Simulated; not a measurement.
The compound is NaCl (space group P6_3/mmc, No. 194), taken as coordinates from a relaxation with DFT, r2SCAN, plane waves, PAW; the starting structure was generated, so it need not be a known form of this composition.

```
CELL_PARAMETERS angstrom
3.89227 0.00000 0.00000
-1.94614 3.37081 0.00000
0.00000 0.00000 6.73682
ATOMIC_POSITIONS crystal
Na 0.00000 0.00000 0.00000
Na 0.00000 0.00000 0.50000
Cl 0.33333 0.66667 0.25000
Cl 0.66667 0.33333 0.75000
```

Bonds are taken as Cl–Na below 3.2 Å. Simplification: prune 0- and 1-connected atoms, fold 2-connected ones into links.

Derive the underlying net.

The result is a binodal (6,6)-connected, three-periodic net: Cl is a 6-connected node; Na is a 6-connected node, in the ratio 1:1. It is the nia net, known from NiAs. It is a single net, without interpenetration.

```tsv
node	links	point symbol	coordination sequence
Cl	6	4⁹·6⁶	6 18 42 74 114 162 222 290
Na	6	4¹²·6³	6 20 42 74 114 164 222 290
```

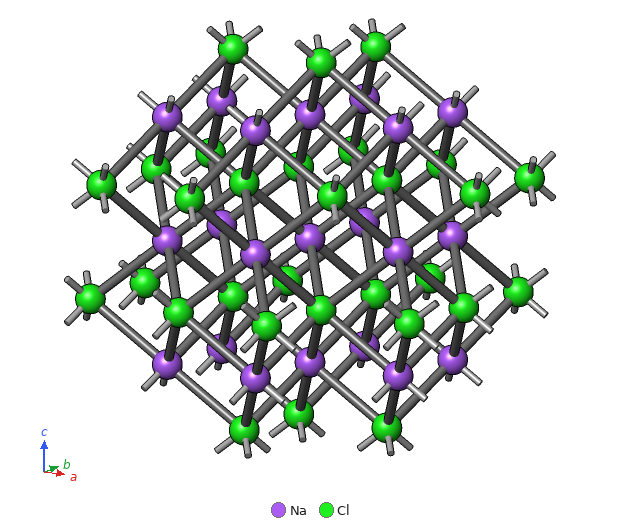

Nodes are coloured by element. Short stubs are edges that leave the cut-out.

Cost: the r2SCAN relaxation behind this (4 atoms in its input) needed 9.9 s of wall time on 2 threads of Arm Neoverse V1. Launch command: `dft run input.yaml --threads 2 --pin off --max-ram 2211MiB --backend cpu --events-out ev --progress --plain --runs-dir out`. The host was shared, and the program was a development build.
